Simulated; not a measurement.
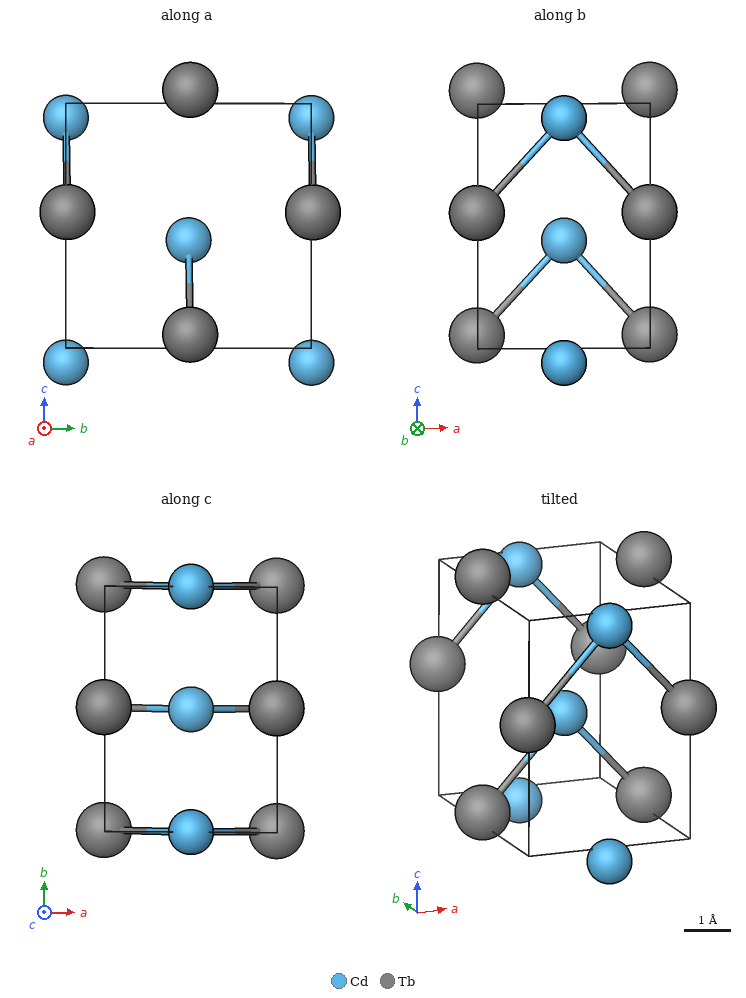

Structure drawing (ball-and-stick), viewed along the a axis, along the b axis, along the c axis and slightly off an axis. The frame is the drawn cell (a repeat of the simulation cell); atoms at its boundary are shown with their periodic copies.

Lattice parameters: a = 3.7780 Å, b = 5.3690 Å, c = 5.3522 Å, α = 90.079°, β = 89.689°, γ = 90.413°.

Write down what is shown as a CIF in P1 with every atom of the cell, with free fractional coordinates to two decimals.

```cif
data_structure
_symmetry_space_group_name_H-M 'P 1'
_symmetry_Int_Tables_number 1
_cell_length_a 3.7780
_cell_length_b 5.3690
_cell_length_c 5.3522
_cell_angle_alpha 90.079
_cell_angle_beta 89.689
_cell_angle_gamma 90.413
_cell_volume 108.56
loop_
_atom_site_label
_atom_site_type_symbol
_atom_site_fract_x
_atom_site_fract_y
_atom_site_fract_z
_atom_site_occupancy
Cd1 Cd 0.50 0.50 0.44 1
Cd2 Cd 0.50 0.00 0.94 1
Tb1 Tb 0.00 0.51 0.06 1
Tb2 Tb 0.00 0.01 0.56 1
```

The model is a generated cell, made by substituting some atoms of a known structure, with the atoms shaken; its atoms and cell weren't optimised. The program was used for an electronic-structure calculation on it.

The run behind this (2 atoms in its input) took 91 s of wall time on one thread (processor not recorded). The program was a development build.
